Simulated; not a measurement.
# YbSe: phonon calculation (part 1 of 2)

The run: phonon calculation of YbSe (2 atoms in the cell). Method and program: DFT PBEsol, scalar-relativistic, plane waves, PAW, no spin polarisation.

It belongs to a series of runs on one base structure; here: electron-phonon coupling, resistivity and closed forms of Tc.

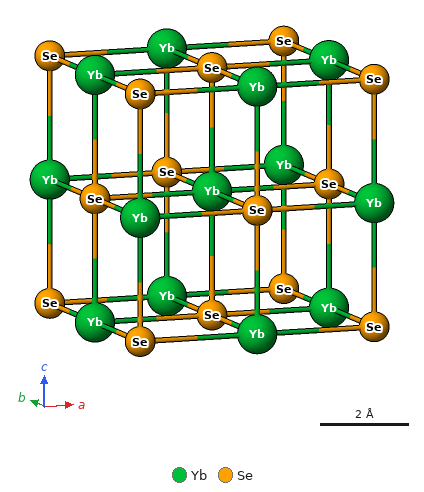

Fig. 1: The input geometry (ball-and-stick view of the cell 4 times as large as that of the calculation, set on its symmetry axes, seen slightly off an axis).

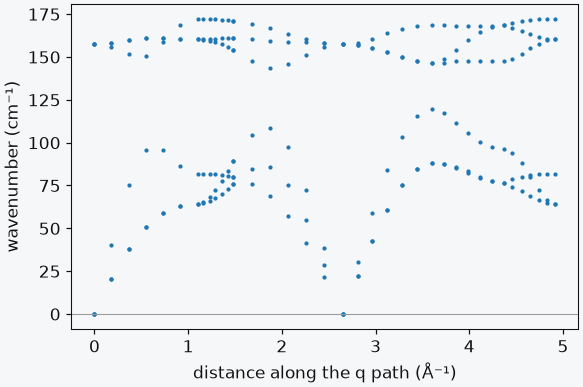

Fig. 2: Phonon frequencies along the path of the input (imaginary ones negative). The highest is 172 cm⁻¹; no branch is clearly imaginary on this path.

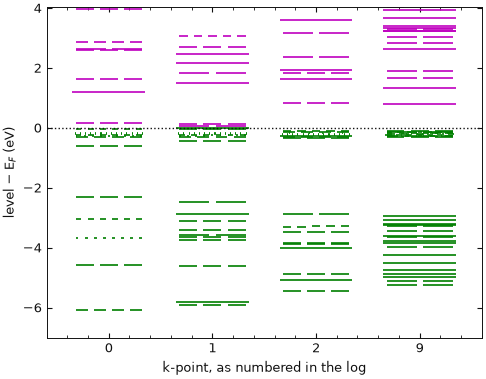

Fig. 3: Kohn–Sham levels near the Fermi level (dotted) at the few k-points that the log prints; levels within 0.02 eV of each other stand side by side. The system is metallic on the full mesh.

These pictures come from the run below.

### Input
```yaml
crystal:
  lattice:
    - [0.0, 2.8641862988, 2.8641862988]
    - [2.8641862988, 0.0, 2.8641862988]
    - [2.8641862988, 2.8641862988, 0.0]
  atoms:
    - { symbol: Yb, position: [0.5, 0.5, 0.5] }
    - { symbol: Se, position: [0.0, 0.0, 0.0] }
basis:
  ecutwfc: 420
  ecutrho_ratio: 4
kpoints:
  mp_grid: { grid: [10, 10, 10] }
hamiltonian:
  xc: pbesol
scf:
  occupations: { method: methfessel_paxton, width: 0.2 }
output: {}
phonons:
  supercell: [2, 2, 2]
  qpath:
    path:
      - [[0.0, 0.0, 0.0], [0.5, 0.0, 0.5], [0.625, 0.25, 0.625]]
      - [[0.375, 0.375, 0.75], [0.0, 0.0, 0.0], [0.5, 0.5, 0.5], [0.5, 0.25, 0.75], [0.5, 0.0, 0.5]]
    npoints: 6
  electrical_resistivity: { mesh: [20, 20, 20], temperatures: [50, 100, 200, 300, 500] }
  superconductivity: { mesh: [20, 20, 20], eliashberg_equations: false }
```

Launched with:
```bash
dft run input.yaml --threads 8 --pin off --max-ram 15360MiB --backend cpu --events-out ev --progress --plain --runs-dir out
```

### The program's output
```
Engine: dft, x86_64-unknown-linux-gnu
Pseudopotentials: kind: paw
Pseudopotential: Yb, paw, valence charge 24, recommended cutoff 420 eV (normal), Yb.paw
Pseudopotential: Se, paw, valence charge 16, recommended cutoff 420 eV (normal), Se.paw
Functional definition: PBEsol
  exchange = pbesol_x
  correlation = pbesol_c
Crystal: 16 atoms, lattice volume = 375.945 Å³
Basis set: ecut = 420 eV, 7391 PW (Γ), exchange–correlation on 120×120×120 points (8 copies of the dense FFT grid, shifted against one another)
Bands: 192, of which v1, the nominal top of the filled ones, is band 160 counted from 1 (159 counted from 0)
Symmetry: 384 space group operations
k-points: 10 of 125
Non-local potential: Yb, projectors of the file, l = 0: 3, l = 1: 2, l = 2: 2, l = 3: 3
Non-local potential: Se, projectors of the file, l = 0: 2, l = 1: 2, l = 2: 3, l = 3: 1
PAW form: soft (Blöchl's): semilocal exchange-correlation on the pseudo side does not see the compensation charge
PAW frozen core: Yb, regenerated for the run's functional, and the local potential with it (the file was generated under x = pbe(κ = 0.804, μ = 0.2195149727645171), c = pbe(β = 0.06672455060314922))
PAW frozen core: Se, regenerated for the run's functional, and the local potential with it (the file was generated under x = pbe(κ = 0.804, μ = 0.2195149727645171), c = pbe(β = 0.06672455060314922))
PAW one-centre angular grid: Yb, 590 points (default); XC on 64 Gauss nodes
PAW one-centre angular grid: Se, 590 points (default); XC on 64 Gauss nodes
Initial density: handed on by an earlier stage of this run
Initial wavefunctions: those handed on with the density
Functional: x = pbesol(κ = 0.804, μ = 0.12345679012345678), c = pbesol(β = 0.046)
SCF iter   1: F=—  HF=-152837.131334 eV  |F-HF|=—  |Δ(HF+E_count)|=         —  Δρ=3.07e-8  dr2=2.41e-12  ethr=1.00e-12  ⟨swp⟩=3.0  Hψ=4816  notcnv=0
preconditioner: auto → Kerker (q_TF=auto, 2.656 Å⁻¹)  [metal: Δε(μ)=0.062 eV  Ē_g=10.450 eV  σ=0.200 eV  W_gap=0.26  n_scr=112 (ndim 8)  ℏωp=28.7 eV  f_vac=0.001  D(μ)=76.50/eV (n_scr^D=1410)]
SCF iter   2: F=-152837.131334 eV  HF=-152837.131334 eV  |F-HF|=0.00e0  |Δ(HF+E_count)|=    0.00e0  S|Δr|=    0.00e0  Δρ=1.81e-8  dr2=1.40e-12  ethr=1.00e-12  ⟨swp⟩=5.0  Hψ=5649  notcnv=0
SCF 1 converged in 2 iterations: F = -152837.131334 eV  dr2 = 1.40e-12
  greatest PAW one-centre occupation: 1.000 electrons in one spin orbital (limit 2), on the Se atom at site 15 (counted from 0), in its partial waves of l = 2
Crystal: 2 atoms, lattice volume = 46.993 Å³
Basis set: ecut = 420 eV, 941 PW (Γ), exchange–correlation on 60×60×60 points (8 copies of the dense FFT grid, shifted against one another)
Bands: 24, of which v1, the nominal top of the filled ones, is band 20 counted from 1 (19 counted from 0)
Symmetry: 48 space group operations
k-points: 47 of 1000
Initial density: read from a saved state, or passed on in memory by an earlier SCF of this step, an earlier step, the calling program or the single point that the run made first
Initial wavefunctions: pseudopotential atomic-orbital guess
iter 1 solved again at ethr=3.97e-8 eV; its pass at ethr=3.10e-3 eV (dr2=1.59e-5 eV) is discarded
SCF iter   1: F=—  HF=-19104.641416 eV  |F-HF|=—  |Δ(HF+E_count)|=         —  Δρ=4.05e-7  dr2=2.66e-11  ethr=3.97e-8  ⟨swp⟩=5.2  Hψ=9506  notcnv=0
eigensolver tolerance schedule: the retry pair's looser diagonalisation over-reported the residual by 596247.23 of it (diagonalisation noise at an unbounded share of the residual, at the tolerance the schedule requests for it); recorded, not acted on — ethr = c·dr2/N_el stays at c = 1.0e-1
preconditioner: auto → Kerker (q_TF=auto, 2.656 Å⁻¹)  [metal: Δε(μ)=0.062 eV  Ē_g=10.520 eV  σ=0.200 eV  W_gap=0.26  n_scr=14 (ndim 8)  ℏωp=28.7 eV  f_vac=0.001  D(μ)=9.56/eV (n_scr^D=168)]
SCF iter   2: F=-19104.641417 eV  HF=-19104.641417 eV  |F-HF|=9.09e-11  |Δ(HF+E_count)|=   7.74e-7  S|Δr|=    0.00e0  Δρ=3.05e-7  dr2=2.07e-11  ethr=1.00e-12  ⟨swp⟩=7.9  Hψ=5943  notcnv=0
SCF 2 converged in 2 iterations: F = -19104.641417 eV  dr2 = 2.07e-11
  greatest PAW one-centre occupation: 1.000 electrons in one spin orbital (limit 2), on the Se atom at site 1 (counted from 0), in its partial waves of l = 2
Symmetry: 8 space group operations
k-points: 18 of 125 (time reversal used)
iter 1 solved again at ethr=3.01e-8 eV; its pass at ethr=3.10e-3 eV (dr2=9.63e-5 eV) is discarded
SCF iter   1: F=—  HF=-152837.131448 eV  |F-HF|=—  |Δ(HF+E_count)|=         —  Δρ=1.22e-4  dr2=1.00e-4  ethr=3.01e-8  ⟨swp⟩=2.9  Hψ=11396  notcnv=0  defer=18
SCF iter   2: F=—  HF=-152837.131444 eV  |F-HF|=—  |Δ(HF+E_count)|=   3.71e-6  S|Δr|=    0.00e0  Δρ=8.67e-5  dr2=5.19e-5  ethr=3.01e-8  ⟨swp⟩=1.1  Hψ=3031  notcnv=0  defer=18
SCF iter   3: F=—  HF=-152837.131451 eV  |F-HF|=—  |Δ(HF+E_count)|=   6.52e-6  S|Δr|=    0.00e0  Δρ=6.93e-5  dr2=4.85e-6  ethr=1.62e-8  ⟨swp⟩=2.0  Hψ=4300  notcnv=0  defer=18
SCF iter   4: F=—  HF=-152837.131314 eV  |F-HF|=—  |Δ(HF+E_count)|=   1.37e-4  S|Δr|=    0.00e0  Δρ=2.38e-5  dr2=7.23e-7  ethr=1.52e-9  ⟨swp⟩=2.0  Hψ=5420  notcnv=0  defer=18
SCF iter   5: F=—  HF=-152837.131313 eV  |F-HF|=—  |Δ(HF+E_count)|=   2.78e-7  S|Δr|=    0.00e0  Δρ=9.03e-6  dr2=2.46e-7  ethr=2.26e-10  ⟨swp⟩=1.3  Hψ=3254  notcnv=0  defer=18
SCF iter   6: F=—  HF=-152837.131313 eV  |F-HF|=—  |Δ(HF+E_count)|=   1.43e-8  S|Δr|=    0.00e0  Δρ=9.30e-6  dr2=1.85e-7  ethr=7.70e-11  ⟨swp⟩=1.5  Hψ=3509  notcnv=0  defer=18
SCF iter   7: F=—  HF=-152837.131313 eV  |F-HF|=—  |Δ(HF+E_count)|=   3.46e-8  S|Δr|=    0.00e0  Δρ=3.72e-6  dr2=6.95e-8  ethr=5.79e-11  ⟨swp⟩=1.0  Hψ=3030  notcnv=0  defer=18
SCF iter   8: F=—  HF=-152837.131313 eV  |F-HF|=—  |Δ(HF+E_count)|=   6.11e-9  S|Δr|=    0.00e0  Δρ=1.93e-6  dr2=9.38e-9  ethr=2.17e-11  ⟨swp⟩=2.1  Hψ=5155  notcnv=0  defer=18
SCF iter   9: F=—  HF=-152837.131313 eV  |F-HF|=—  |Δ(HF+E_count)|=   3.78e-9  S|Δr|=    0.00e0  Δρ=3.12e-6  dr2=1.05e-8  ethr=2.93e-12  ⟨swp⟩=2.0  Hψ=5845  notcnv=0  defer=18  recentre
SCF iter  10: F=—  HF=-152837.131313 eV  |F-HF|=—  |Δ(HF+E_count)|=   5.06e-9  S|Δr|=    0.00e0  Δρ=8.38e-7  dr2=2.01e-9  ethr=2.93e-12  ⟨swp⟩=1.8  Hψ=4535  notcnv=0  defer=18
SCF iter  11: F=—  HF=-152837.131313 eV  |F-HF|=—  |Δ(HF+E_count)|=  3.49e-10  S|Δr|=    0.00e0  Δρ=2.94e-7  dr2=3.25e-10  ethr=1.00e-12  ⟨swp⟩=2.2  Hψ=5127  notcnv=0  defer=18
SCF iter  12: F=—  HF=-152837.131313 eV  |F-HF|=—  |Δ(HF+E_count)|=  1.16e-10  S|Δr|=    0.00e0  Δρ=4.62e-7  dr2=3.98e-10  ethr=1.00e-12  ⟨swp⟩=1.0  Hψ=3030  notcnv=0  defer=18
SCF iter  13: F=—  HF=-152837.131313 eV  |F-HF|=—  |Δ(HF+E_count)|=  8.73e-11  S|Δr|=    0.00e0  Δρ=2.70e-7  dr2=2.20e-10  ethr=1.00e-12  ⟨swp⟩=1.0  Hψ=3030  notcnv=0  defer=18
SCF iter  14: F=—  HF=-152837.131313 eV  |F-HF|=—  |Δ(HF+E_count)|=  5.82e-11  S|Δr|=    0.00e0  Δρ=3.76e-7  dr2=1.91e-10  ethr=1.00e-12  ⟨swp⟩=1.1  Hψ=3031  notcnv=0  defer=18
SCF iter  15: F=—  HF=-152837.131313 eV  |F-HF|=—  |Δ(HF+E_count)|=  8.73e-11  S|Δr|=    0.00e0  Δρ=5.88e-8  dr2=1.31e-11  ethr=1.00e-12  ⟨swp⟩=1.2  Hψ=3033  notcnv=0  defer=18
SCF iter  16: F=—  HF=-152837.131313 eV  |F-HF|=—  |Δ(HF+E_count)|=    0.00e0  S|Δr|=    0.00e0  Δρ=7.79e-8  dr2=1.52e-11  ethr=1.00e-12  ⟨swp⟩=6.5  Hψ=18120  notcnv=0
SCF iter  17: F=—  HF=-152837.131313 eV  |F-HF|=—  |Δ(HF+E_count)|=  5.82e-11  S|Δr|=    0.00e0  Δρ=6.97e-8  dr2=1.32e-11  ethr=1.00e-12  ⟨swp⟩=1.0  Hψ=3030  notcnv=0  defer=18
SCF iter  18: F=-152837.131313 eV  HF=-152837.131313 eV  |F-HF|=2.91e-11  |Δ(HF+E_count)|=  5.82e-11  S|Δr|=    0.00e0  Δρ=3.01e-8  dr2=1.78e-12  ethr=1.00e-12  ⟨swp⟩=5.1  Hψ=17963  notcnv=0
SCF 3 converged in 18 iterations: F = -152837.131313 eV  dr2 = 1.78e-12
iter 1 solved again at ethr=5.06e-9 eV; its pass at ethr=3.10e-3 eV (dr2=1.62e-5 eV) is discarded
SCF iter   1: F=—  HF=-152837.131314 eV  |F-HF|=—  |Δ(HF+E_count)|=         —  Δρ=4.98e-5  dr2=1.77e-5  ethr=5.06e-9  ⟨swp⟩=3.0  Hψ=14506  notcnv=0  defer=18
SCF iter   2: F=—  HF=-152837.131316 eV  |F-HF|=—  |Δ(HF+E_count)|=   2.08e-6  S|Δr|=    0.00e0  Δρ=2.39e-5  dr2=5.69e-6  ethr=5.06e-9  ⟨swp⟩=2.1  Hψ=4559  notcnv=0  defer=18
SCF iter   3: F=—  HF=-152837.131315 eV  |F-HF|=—  |Δ(HF+E_count)|=   1.15e-6  S|Δr|=    0.00e0  Δρ=1.21e-5  dr2=7.05e-7  ethr=1.78e-9  ⟨swp⟩=2.0  Hψ=5018  notcnv=0  defer=18
SCF iter   4: F=—  HF=-152837.131316 eV  |F-HF|=—  |Δ(HF+E_count)|=   6.70e-7  S|Δr|=    0.00e0  Δρ=3.79e-5  dr2=1.56e-6  ethr=2.20e-10  ⟨swp⟩=2.2  Hψ=5912  notcnv=0  defer=18  recentre
SCF iter   5: F=—  HF=-152837.131315 eV  |F-HF|=—  |Δ(HF+E_count)|=   8.57e-7  S|Δr|=    0.00e0  Δρ=3.46e-6  dr2=9.46e-8  ethr=2.20e-10  ⟨swp⟩=2.0  Hψ=5857  notcnv=0  defer=18
SCF iter   6: F=—  HF=-152837.131315 eV  |F-HF|=—  |Δ(HF+E_count)|=   6.87e-9  S|Δr|=    0.00e0  Δρ=2.40e-6  dr2=2.06e-8  ethr=2.96e-11  ⟨swp⟩=2.1  Hψ=5224  notcnv=0  defer=18
SCF iter   7: F=—  HF=-152837.131315 eV  |F-HF|=—  |Δ(HF+E_count)|=   3.33e-8  S|Δr|=    0.00e0  Δρ=8.08e-6  dr2=6.91e-8  ethr=6.43e-12  ⟨swp⟩=2.0  Hψ=5911  notcnv=0  defer=18  recentre
SCF iter   8: F=—  HF=-152837.131315 eV  |F-HF|=—  |Δ(HF+E_count)|=   3.80e-8  S|Δr|=    0.00e0  Δρ=6.82e-7  dr2=3.48e-9  ethr=6.43e-12  ⟨swp⟩=2.0  Hψ=5899  notcnv=0  defer=18
SCF iter   9: F=—  HF=-152837.131315 eV  |F-HF|=—  |Δ(HF+E_count)|=  4.95e-10  S|Δr|=    0.00e0  Δρ=8.51e-7  dr2=1.23e-9  ethr=1.09e-12  ⟨swp⟩=2.0  Hψ=4924  notcnv=0  defer=18
SCF iter  10: F=—  HF=-152837.131315 eV  |F-HF|=—  |Δ(HF+E_count)|=  2.62e-10  S|Δr|=    0.00e0  Δρ=5.86e-7  dr2=7.32e-10  ethr=1.00e-12  ⟨swp⟩=1.2  Hψ=3037  notcnv=0  defer=18
SCF iter  11: F=—  HF=-152837.131315 eV  |F-HF|=—  |Δ(HF+E_count)|=  2.04e-10  S|Δr|=    0.00e0  Δρ=2.30e-7  dr2=2.42e-10  ethr=1.00e-12  ⟨swp⟩=1.0  Hψ=3030  notcnv=0  defer=18
SCF iter  12: F=—  HF=-152837.131315 eV  |F-HF|=—  |Δ(HF+E_count)|=  2.91e-11  S|Δr|=    0.00e0  Δρ=4.32e-7  dr2=2.51e-10  ethr=1.00e-12  ⟨swp⟩=1.1  Hψ=3032  notcnv=0  defer=18  recentre
SCF iter  13: F=—  HF=-152837.131315 eV  |F-HF|=—  |Δ(HF+E_count)|=  5.82e-11  S|Δr|=    0.00e0  Δρ=7.12e-8  dr2=3.90e-11  ethr=1.00e-12  ⟨swp⟩=1.2  Hψ=3036  notcnv=0  defer=18
SCF iter  14: F=—  HF=-152837.131315 eV  |F-HF|=—  |Δ(HF+E_count)|=  2.91e-11  S|Δr|=    0.00e0  Δρ=7.36e-8  dr2=1.52e-11  ethr=1.00e-12  ⟨swp⟩=1.1  Hψ=3031  notcnv=0  defer=18
SCF iter  15: F=—  HF=-152837.131315 eV  |F-HF|=—  |Δ(HF+E_count)|=  2.91e-11  S|Δr|=    0.00e0  Δρ=6.99e-8  dr2=1.05e-11  ethr=1.00e-12  ⟨swp⟩=6.8  Hψ=18574  notcnv=0
SCF iter  16: F=-152837.131315 eV  HF=-152837.131315 eV  |F-HF|=0.00e0  |Δ(HF+E_count)|=    0.00e0  S|Δr|=    0.00e0  Δρ=3.71e-8  dr2=3.87e-12  ethr=1.00e-12  ⟨swp⟩=5.0  Hψ=17440  notcnv=0
SCF 4 converged in 16 iterations: F = -152837.131315 eV  dr2 = 3.87e-12
  greatest PAW one-centre occupation: 1.000 electrons in one spin orbital (limit 2), on the Se atom at site 7 (counted from 0), in its partial waves of l = 2
Initial density: superposition of atomic densities (chi_scale 0.1, normalization cell)
SCF iter   1: F=—  HF=-19104.730220 eV  |F-HF|=—  |Δ(HF+E_count)|=         —  Δρ=2.54e-2  dr2=3.96e-1  ethr=3.10e-3  ⟨swp⟩=4.9  Hψ=4567  notcnv=0
preconditioner: auto → Kerker (q_TF=auto, 2.656 Å⁻¹)  [metal: Δε(μ)=0.050 eV  Ē_g=10.600 eV  σ=0.200 eV  W_gap=0.21  n_scr=14 (ndim 8)  ℏωp=28.7 eV  f_vac=0.000  D(μ)=10.20/eV (n_scr^D=180)]
SCF iter   2: F=—  HF=-19104.674167 eV  |F-HF|=—  |Δ(HF+E_count)|=   5.61e-2  S|Δr|=    0.00e0  Δρ=1.59e-2  dr2=1.68e-1  ethr=9.90e-4  ⟨swp⟩=1.9  Hψ=1927  notcnv=0
SCF iter   3: F=—  HF=-19104.644108 eV  |F-HF|=—  |Δ(HF+E_count)|=   3.01e-2  S|Δr|=    0.00e0  Δρ=6.55e-3  dr2=2.59e-2  ethr=4.20e-4  ⟨swp⟩=2.0  Hψ=1514  notcnv=0
SCF iter   4: F=—  HF=-19104.640830 eV  |F-HF|=—  |Δ(HF+E_count)|=   3.28e-3  S|Δr|=    0.00e0  Δρ=2.19e-3  dr2=2.16e-3  ethr=6.47e-5  ⟨swp⟩=2.0  Hψ=1823  notcnv=0
SCF iter   5: F=—  HF=-19104.641556 eV  |F-HF|=—  |Δ(HF+E_count)|=   7.26e-4  S|Δr|=    0.00e0  Δρ=1.01e-3  dr2=3.03e-4  ethr=5.41e-6  ⟨swp⟩=2.0  Hψ=2024  notcnv=0
SCF iter   6: F=—  HF=-19104.641384 eV  |F-HF|=—  |Δ(HF+E_count)|=   1.72e-4  S|Δr|=    0.00e0  Δρ=5.15e-4  dr2=1.08e-4  ethr=7.56e-7  ⟨swp⟩=2.0  Hψ=2014  notcnv=0
SCF iter   7: F=—  HF=-19104.641416 eV  |F-HF|=—  |Δ(HF+E_count)|=   3.20e-5  S|Δr|=    0.00e0  Δρ=1.27e-4  dr2=7.84e-6  ethr=2.71e-7  ⟨swp⟩=2.0  Hψ=1969  notcnv=0
SCF iter   8: F=—  HF=-19104.641418 eV  |F-HF|=—  |Δ(HF+E_count)|=   2.49e-6  S|Δr|=    0.00e0  Δρ=8.24e-5  dr2=4.29e-6  ethr=1.96e-8  ⟨swp⟩=2.7  Hψ=2130  notcnv=0
SCF iter   9: F=—  HF=-19104.641418 eV  |F-HF|=—  |Δ(HF+E_count)|=   5.00e-7  S|Δr|=    0.00e0  Δρ=3.77e-5  dr2=3.40e-7  ethr=1.07e-8  ⟨swp⟩=2.0  Hψ=1955  notcnv=0
SCF iter  10: F=—  HF=-19104.641417 eV  |F-HF|=—  |Δ(HF+E_count)|=   1.16e-6  S|Δr|=    0.00e0  Δρ=1.38e-5  dr2=1.23e-7  ethr=8.50e-10  ⟨swp⟩=2.9  Hψ=1918  notcnv=0
SCF iter  11: F=—  HF=-19104.641417 eV  |F-HF|=—  |Δ(HF+E_count)|=   5.20e-8  S|Δr|=    0.00e0  Δρ=2.33e-6  dr2=2.33e-9  ethr=3.07e-10  ⟨swp⟩=2.5  Hψ=2141  notcnv=0
SCF iter  12: F=—  HF=-19104.641417 eV  |F-HF|=—  |Δ(HF+E_count)|=  8.62e-10  S|Δr|=    0.00e0  Δρ=6.90e-7  dr2=2.10e-10  ethr=5.82e-12  ⟨swp⟩=2.1  Hψ=2080  notcnv=0
SCF iter  13: F=-19104.641417 eV  HF=-19104.641417 eV  |F-HF|=7.28e-12  |Δ(HF+E_count)|=  9.46e-11  S|Δr|=    0.00e0  Δρ=1.73e-7  dr2=1.64e-11  ethr=1.00e-12  ⟨swp⟩=3.9  Hψ=3601  notcnv=0
SCF 5 converged in 13 iterations: F = -19104.641417 eV  dr2 = 1.64e-11
NSCF: frozen V_eff on 47 k-points
NSCF: frozen V_eff on 29 k-points
NSCF: frozen V_eff on 256 k-points
SCF converged after 2 iterations
Stability not checked: this state was not tested for a lower state beside it, because cold or Methfessel-Paxton smearing, or corrected tetrahedra, fill the levels in a way that the test cannot read (fill_not_monotonic; see scf.lower_state_search)
Free energy (F): -152837.131334 eV
Harris-Foulkes:  -152837.131334 eV  (|F-HF|=0.00e0)
Internal energy: -152837.946398 eV  (E = F + TS)
E sigma→0 (E₀):  -152837.335100 eV
Entropy (-TS):   0.815064 eV (50.941 meV/atom)
Fermi energy:    13.426005 eV
Step filling:    the computed levels leave a gap of 0.0000 eV = 0.0 smearing widths at the electron count; against every level under it full and every level over it empty, smearing changes F+E_penalty+E_count by +422.127 meV and its σ→0 estimate by +218.361 meV
--- Per-component energies (eV) ---
  E_band       = -1951.552247
  E_kinetic    = 3835.949576
  E_local      = -63539.608157  (includes V_loc(G=0)·N_el)
  E_nonlocal   = -326.338487
  E_hartree    = 28921.836746
  E_xc         = -2148.911390
  E_vxc        = -2441.357464  (∫ρ·V_xc dr)
  E_paw        = -72827.102862  (= ΣΔE_a)
  E_vpaw       = 2676.133279  (= ΣTr[D̂ρ^β])
  E_aug_tail   = -0.004463  (compensation charges beyond the density's cutoff)
  E_ewald      = -46770.868516
  E_core_change = 17.101156  (= ΣΔE_core)
  E_smearing   = 0.815064  (= −TS)
  E_closure    = -0.000000  (closes the sum)
  Σ components = -152837.131334   (vs F -152837.131334, Δ=0.00e0)
```

Run time: the PBEsol phonon run behind this took 3.5 min of wall time on 8 threads of Intel Xeon Platinum 8259CL (Skylake/Cascade Lake), with a peak memory of 10 GiB. The host was shared, so the time is rough. The program was a development build.
